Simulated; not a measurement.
**Cd4Te3Se: density, localisation and related maps**

```yaml
crystal:
  lattice:
    - [4.61101, 0.00000, 0.00000]
    - [0.00000, 4.61101, 0.00000]
    - [0.00000, 0.00000, 12.99241]
  atoms:
    - { symbol: Cd, position: [0.50000, 0.00000, 0.87027] }
    - { symbol: Cd, position: [0.00000, 0.50000, 0.12973] }
    - { symbol: Cd, position: [0.50000, 0.00000, 0.38816] }
    - { symbol: Cd, position: [0.00000, 0.50000, 0.61184] }
    - { symbol: Te, position: [0.00000, 0.00000, 0.25908] }
    - { symbol: Te, position: [0.00000, 0.00000, 0.74092] }
    - { symbol: Te, position: [0.50000, 0.50000, 0.00000] }
    - { symbol: Se, position: [0.50000, 0.50000, 0.50000] }
```

Space group P-4m2; a structure generated by program, which may or may not match a known phase.

Level of theory: DFT PBE, scalar-relativistic, plane waves, PAW.

In a PAW calculation such maps are meaningful between the atoms, not at the nuclei.

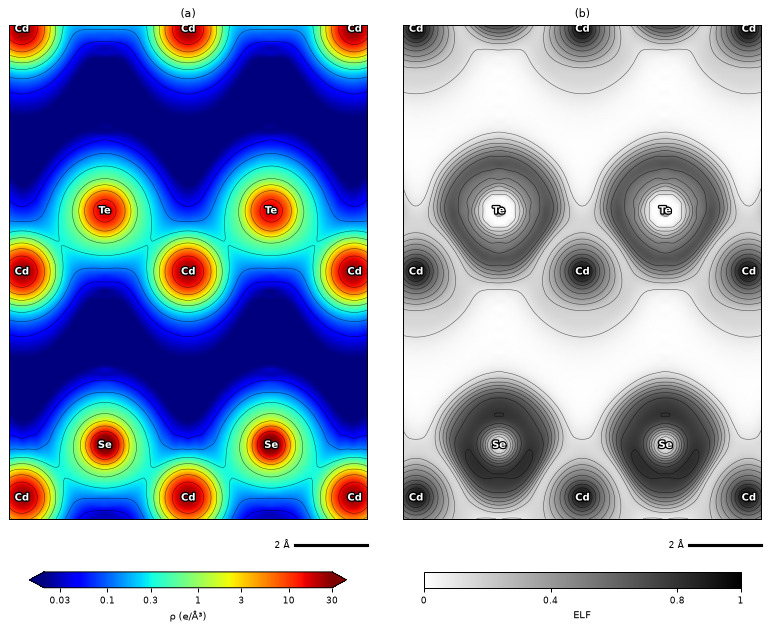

Figure 1. (a) valence charge density (pseudo); (b) electron localisation function on the (100) plane of the conventional cell.

**Read the bonding off the picture.**

The plane passes through Cd, Te and Se nuclei.
Cd–Se (2.73 Å): ρ at the midpoint is about 0.33 e/Å³; the ELF is about 0.40 at the midpoint and 0.15 at its lowest between the atoms.
Cd–Te (2.86 Å): the density is about 0.33 e/Å³ at the midpoint; the ELF is about 0.50 at the midpoint and 0.15 at its lowest between the atoms.
The density dies away to nearly zero in the voids.
The features right at Cd lie inside the PAW spheres, where the map follows smoothed inner orbitals and isn't to be read closely.

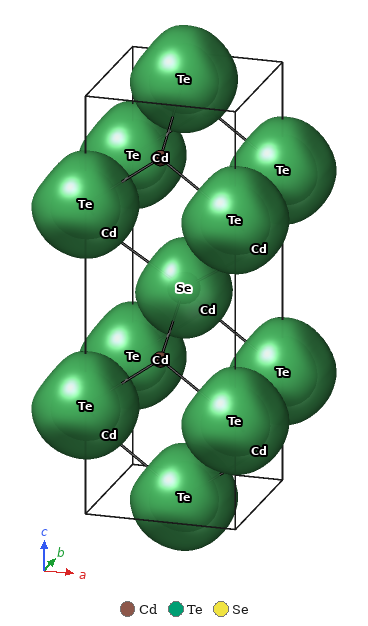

Figure 2. Isosurface of the electron localisation function at 0.55 (green), seen at an oblique angle. Only the valence region is drawn (cores and ρ < 0.01 e/Å³ removed). Sticks mark near contacts.

**Identify the bonds, lone pairs and shells in this picture.**

The ELF exceeds this value in one region wrapped around Se (its valence shell) and three regions wrapped around Te (the valence shell of each), counted in one cell of 8 atoms. Any copies at cell faces, edges or corners count once. Profiles from the grid: Cd–Te (2.85 Å): the ELF is about 0.50 at the midpoint and 0.15 at its lowest between the atoms.

**Metal or insulator at this level of theory?**

It is gapped, with a Kohn–Sham gap of 0.48 eV at the computed k-points, an upper bound to the gap of this method.

Time and hardware: the PBE cell relaxation behind this (8 atoms in its input) took 5.4 min of wall time on one thread of Intel Xeon Platinum 8488C (Sapphire Rapids), with a peak memory of 1.1 GiB. The command was `dft run input.yaml --threads 1 --pin off --max-ram 2560MiB --backend cpu --events-out ev --progress --plain --runs-dir out`. The host was shared with other jobs. The program was a development build.
